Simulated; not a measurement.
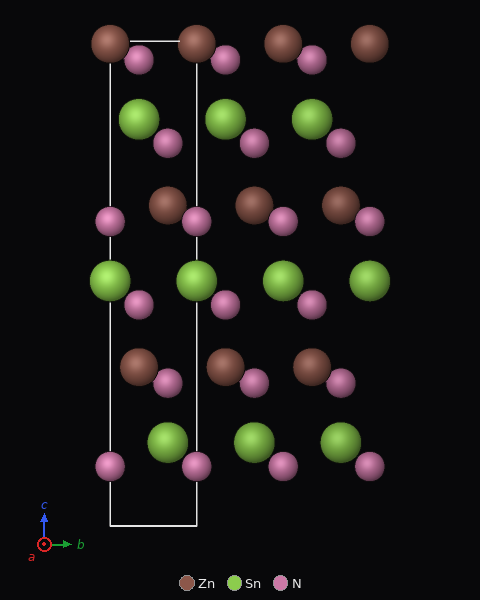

Projection along an edge of the hexagonal mesh, stacking direction c upwards. Every atom sits on one of the three columns of the mesh; call them A, B, C in the order in which they first turn up. The sequence starts with the first layer at or above the cell's origin.

The compound is ZnSnN2, taken as the geometry relaxed with DFT, PBE, plane waves, PAW; the starting structure was generated, so it need not be a known form of this composition.

### Read off the stacking sequence over one period.

N(A) – Sn(B) – N(B) – Zn(C) – N(C) – Sn(A) – N(A) – Zn(B) – N(B) – Sn(C) – N(C) – Zn(A) (twelve layers in 16.61 Å).

### How are the N layers alone stacked?

N layers alone: ABCABC, the cubic close-packed type.

### Which positions between or in the N layers do the other atoms fill?

Sn: three tetrahedral sites; Zn: three tetrahedral sites in each hexagonal cell.

Cost: the PBE relaxation behind this (4 atoms in its input) took 96 s on 2 threads (processor not recorded). Launch command: `dft run input.yaml --threads 2 --pin off --max-ram 2211MiB --backend cpu --events-out ev --progress --plain --runs-dir out`. The program was a development build.
